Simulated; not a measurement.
**Run report: Rb2O, single-point calculation**

The run: single-point calculation of Rb2O (Fm-3m, 3 atoms in the cell). Method and program: DFT LDA, scalar-relativistic, plane waves, PAW, no spin polarisation.

Figures and captions count atoms from 1; the log counts them from 0 in places.

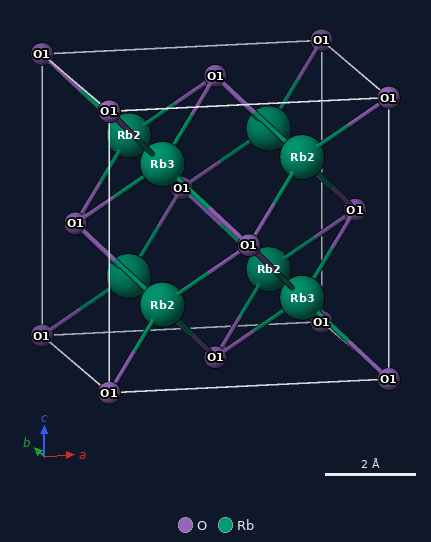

Fig. 1: The structure (ball-and-stick view of the cell 4 times as large as that of the calculation, set on its symmetry axes, seen slightly off an axis; atoms are numbered from 1 in the order of the input). Near neighbours in the crystal (not all of them lie inside the picture): O has 8 Rb at 2.77 Å; Rb has 4 O at 2.77 Å.

The input
```yaml
crystal:
  lattice:
    - [0.0, 3.2031392935, 3.2031392935]
    - [3.2031392935, 0.0, 3.2031392935]
    - [3.2031392935, 3.2031392935, 0.0]
  atoms:
    - { symbol: O, position: [0.0, 0.0, 0.0] }
    - { symbol: Rb, position: [0.25, 0.25, 0.25] }
    - { symbol: Rb, position: [0.75, 0.75, 0.75] }
basis:
  ecutwfc: 420
kpoints:
  mp_grid: { grid: [6, 6, 6] }
hamiltonian:
  xc: lda
scf:
  occupations: { method: gaussian, width: 0.05 }
output:
  forces: true
  stress: true
  eigenvalues: true
```

Run on 1 thread of an Arm (aarch64) CPU, shared host.

Command:
```bash
dft run input.yaml --threads 1 --pin off --max-ram 1228MiB --backend cpu --events-out ev --progress --plain --runs-dir out
```

The program's output
```
Engine: dft, aarch64-unknown-linux-gnu
Pseudopotentials: kind: paw
Pseudopotential: O, paw, valence charge 6, recommended cutoff 420 eV (normal), O.paw
Pseudopotential: Rb, paw, valence charge 9, recommended cutoff 420 eV (normal), Rb.paw
Functional definition: SPW92
  exchange = slater_x
  correlation = pw_c
Crystal: 3 atoms, lattice volume = 65.729 Å³
Basis set: ecut = 420 eV, 1243 PW (Γ)
Bands: 16, of which v1, the nominal top of the filled ones, is band 12 counted from 1 (11 counted from 0)
Symmetry: 48 space group operations
Space group: Fm-3m (ITA 225), of the structure as read, at distance tolerance 4.0e-5 Å
k-points: 16 of 216
Non-local potential: O, projectors of the file, l = 0: 2, l = 1: 2, l = 2: 1
Non-local potential: Rb, projectors of the file, l = 0: 3, l = 1: 2, l = 2: 2
PAW form: soft (Blöchl's): semilocal exchange-correlation on the pseudo side does not see the compensation charge
PAW frozen core: O, regenerated for the run's functional, and the local potential with it (the file was generated under x = pbe(κ = 0.804, μ = 0.2195149727645171), c = pbe(β = 0.06672455060314922))
PAW frozen core: Rb, regenerated for the run's functional, and the local potential with it (the file was generated under x = pbe(κ = 0.804, μ = 0.2195149727645171), c = pbe(β = 0.06672455060314922))
PAW one-centre angular grid: O, 110 points (default); XC on 64 Gauss nodes
PAW one-centre angular grid: Rb, 110 points (default); XC on 64 Gauss nodes
Initial density: superposition of atomic densities (neutral atoms: chi_scale 0, normalization atom), corrected by the library's trained network
Initial wavefunctions: pseudopotential atomic-orbital guess
Functional: x = slater, c = lda
SCF iter   1: F=—  HF=-6897.449037 eV  |F-HF|=—  |Δ(HF+E_count)|=         —  Δρ=1.83e-2  dr2=2.59e-1  ethr=1.77e-3  ⟨swp⟩=8.4  Hψ=1595  notcnv=0
preconditioner: auto → none  [insulator: Δε(μ)=1.386 eV  Ē_g=13.001 eV  σ=0.050 eV  W_gap=1.00  n_scr=14 (ndim 8)  ℏωp=20.5 eV  f_vac=0.064  D(μ)=0.00/eV (n_scr^D=0)  ε∞_Penn≈3.5]
SCF iter   2: F=—  HF=-6897.492373 eV  |F-HF|=—  |Δ(HF+E_count)|=   4.33e-2  Δρ=2.65e-2  dr2=4.42e-1  ethr=1.08e-3  ⟨swp⟩=2.4  Hψ=611  notcnv=0
SCF iter   3: F=—  HF=-6897.406469 eV  |F-HF|=—  |Δ(HF+E_count)|=   8.59e-2  Δρ=6.94e-3  dr2=2.57e-2  ethr=1.08e-3  ⟨swp⟩=2.0  Hψ=387  notcnv=0
SCF iter   4: F=—  HF=-6897.401112 eV  |F-HF|=—  |Δ(HF+E_count)|=   5.36e-3  Δρ=9.39e-4  dr2=9.33e-4  ethr=1.07e-4  ⟨swp⟩=2.0  Hψ=380  notcnv=0
SCF iter   5: F=—  HF=-6897.400933 eV  |F-HF|=—  |Δ(HF+E_count)|=   1.79e-4  Δρ=2.30e-4  dr2=7.11e-5  ethr=3.89e-6  ⟨swp⟩=2.0  Hψ=294  notcnv=0
SCF iter   6: F=—  HF=-6897.400914 eV  |F-HF|=—  |Δ(HF+E_count)|=   1.88e-5  Δρ=4.56e-5  dr2=2.24e-6  ethr=2.96e-7  ⟨swp⟩=2.0  Hψ=297  notcnv=0
SCF iter   7: F=-6897.400914 eV  HF=-6897.400914 eV  |F-HF|=1.66e-9  |Δ(HF+E_count)|=   3.88e-7  Δρ=3.23e-6  dr2=3.09e-9  ethr=4.17e-10  ⟨swp⟩=4.3  Hψ=1228  notcnv=0
SCF 1 converged in 7 iterations: F = -6897.400914 eV  dr2 = 3.09e-9
  greatest PAW one-centre occupation: 0.974 electrons in one spin orbital (limit 2), on the Rb atom at site 2 (counted from 0), in its partial waves of l = 0
```

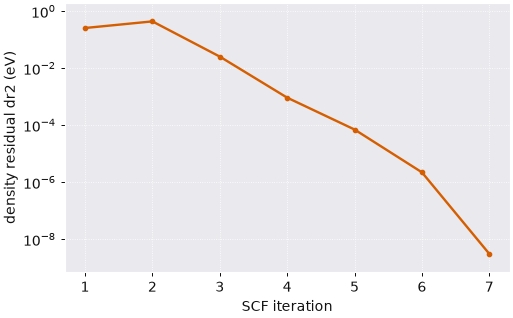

Fig. 2: Convergence of the self-consistent field: density residual dr2 against the SCF iteration. The residual falls almost steadily, with no more than small rises.

```
SCF converged after 7 iterations
Free energy (F): -6897.400914 eV
Harris-Foulkes:  -6897.400914 eV  (|F-HF|=1.66e-9)
Internal energy: -6897.400914 eV  (E = F + TS)
E sigma→0 (E₀):  -6897.400914 eV
Fermi energy:    7.810451 eV
--- Per-component energies (eV) ---
  E_band       = -94.258042
  E_kinetic    = 564.235495
  E_local      = -1275.036065  (includes V_loc(G=0)·N_el)
  E_nonlocal   = 405.062448
  E_hartree    = 348.878667
  E_xc         = -334.199298
  E_vxc        = -370.668245  (∫ρ·V_xc dr)
  E_paw        = -5193.653096  (= ΣΔE_a)
  E_vpaw       = -115.612760  (= ΣTr[D̂ρ^β])
  E_aug_tail   = 0.002432  (compensation charges beyond the density's cutoff)
  E_ewald      = -1413.330936
  E_core_change = 0.639440  (= ΣΔE_core)
  E_smearing   = -0.000000  (= −TS)
  E_closure    = -0.000000  (closes the sum)
  Σ components = -6897.400914   (vs F -6897.400914, Δ=0.00e0)
--- Forces (eV/Å), atoms counted from 1 ---
  atom   1  O     -0.00000000     0.00000000    -0.00000000
  atom   2  Rb     0.00000000    -0.00000000    -0.00000000
  atom   3  Rb     0.00000000     0.00000000    -0.00000000
  max |Σ_I F_I| component: 4.63e-17 eV/Å
--- Stress (GPa, compression-positive) ---
        2.308994      -0.000000       0.000000
       -0.000000       2.308994      -0.000000
        0.000000       0.000000       2.308994
  P = ⅓ Tr σ = 2.3090 GPa (23.090 kbar)
--- Band table (eV; the first three rows and the last of 16) ---
  k-point 0: bands = ["-19.6798", "-18.8388", "-7.2984", "-4.0548", "-4.0548", "-4.0548", "-2.6544", "-2.6544", "-2.6544", "5.9398", "5.9398", "5.9398", "8.7001", "11.3703", "11.3703", "13.3230"]
  k-point 1: bands = ["-19.6214", "-18.8930", "-7.3855", "-4.0298", "-3.9925", "-3.9925", "-2.7881", "-2.7881", "-2.6819", "5.9892", "6.0784", "6.0784", "9.4534", "11.7471", "11.7471", "12.8571"]
  k-point 2: bands = ["-19.4631", "-19.0426", "-7.5660", "-3.8666", "-3.8032", "-3.8032", "-3.1158", "-3.1158", "-2.8589", "6.3686", "6.3745", "6.3745", "10.3754", "12.6359", "12.6359", "13.0708"]
  k-point 15: bands = ["-19.3050", "-19.1675", "-7.8581", "-4.6994", "-4.0486", "-3.9221", "-2.9956", "-2.3183", "-2.2083", "6.2939", "6.7503", "6.8314", "9.8767", "12.7640", "12.7784", "13.8770"]
```

Results in brief

```csv
quantity,value
outcome,converged
space group (tolerance 0.01 Å),Fm-3m (225)
electrons treated,24
free energy,−6897.4009 eV
Fermi energy,7.810 eV
gap on the k-point mesh,1.78 eV
pressure,2.31 GPa
largest force (length of the vector),under 0.001 eV/Å
wall time,2.2 s
peak memory,0.29 GiB
```
